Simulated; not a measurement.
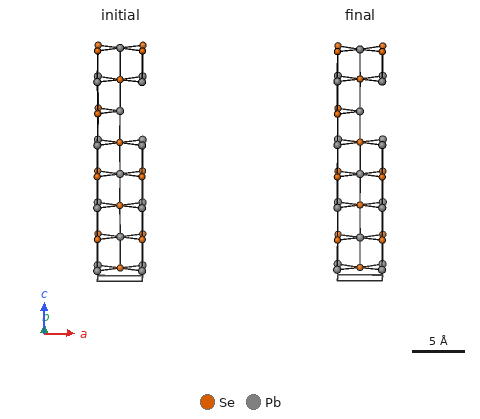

The structure of a slab of composition Se8Pb8 before (left) and after (right) a relaxation, at one scale.

The picture is a ball-and-stick view of the cell of the calculation, outlined in the plane, without the vacuum, seen from a free direction.

These are results of DFT, PBEsol, PAW, plane waves, not measurements.

Input file:
```yaml
crystal:
  lattice:
    - [3.050000, 3.050000, 0.000000]
    - [-3.050000, 3.050000, 0.000000]
    - [0.000000, 0.000000, 34.350000]
  atoms:
    - { symbol: Se, position: [0.504987, 0.492990, 0.189905] }
    - { symbol: Se, position: [0.494795, 0.505778, 0.366101] }
    - { symbol: Se, position: [0.493772, 0.503084, 0.544084] }
    - { symbol: Se, position: [0.501532, 0.500165, 0.721642] }
    - { symbol: Se, position: [0.001998, 0.001024, 0.277907] }
    - { symbol: Se, position: [0.997311, 0.999548, 0.455572] }
    - { symbol: Se, position: [0.009306, 0.008653, 0.633247] }
    - { symbol: Se, position: [0.006782, 0.006610, 0.810694] }
    - { symbol: Pb, position: [0.997395, 0.998825, 0.189237] }
    - { symbol: Pb, position: [0.997593, 0.996791, 0.366874] }
    - { symbol: Pb, position: [0.999694, 0.004022, 0.543777] }
    - { symbol: Pb, position: [0.998859, 0.997904, 0.722969] }
    - { symbol: Pb, position: [0.505367, 0.508516, 0.277708] }
    - { symbol: Pb, position: [0.500343, 0.501112, 0.455264] }
    - { symbol: Pb, position: [0.501342, 0.503122, 0.632887] }
    - { symbol: Pb, position: [0.502412, 0.502865, 0.811325] }
kpoints:
  mp_grid: { grid: [6, 6, 1] }
hamiltonian:
  xc: pbesol
scf:
  occupations: { method: fermi_dirac, width: 0.01 }
relax:
  f_tol: 0.03
  max_steps: 80
  escape_saddle: false
  adjacent_minimum: "off"
output:
  forces: true
  eigenvalues: true
  populations: true
```

Run as
```bash
dft run in.yaml --threads 8 --pin off --max-ram 118750MiB --runs-dir r --events-out ev --progress --plain --backend cuda --devices 0, --max-vram 170GiB
```

Summarise the run.

Answer. Pb16 moves most relative to the structure's centre: 0.14 Å at 8° to the normal (−c side). By element the largest moves are Pb 0.14 Å, Se 0.07 Å. The cell stays as it was. Some distances before and after: Se4–Pb16 3.081 → 2.875 Å, Se5–Pb9 3.046 → 2.874 Å, Se2–Pb13 3.037 → 3.164 Å, Se1–Pb13 3.017 → 2.905 Å. Bond angles that change, for instance: Pb12–Se8–Pb16 91.4° → 89.2°, Se4–Pb16–Se8 89.4° → 91.5°. After 3 geometry steps the energy has fallen by 0.133 eV per cell of the calculation. Largest force component: 0.49 eV/Å at the start, 0.03 eV/Å at the end.

Run time: the PBEsol relaxation behind this (16 atoms in its input) took 5.2 s of wall time on one NVIDIA GB200 GPU, with 8 threads of Arm Neoverse V2. The host was shared, and the program was a development build.
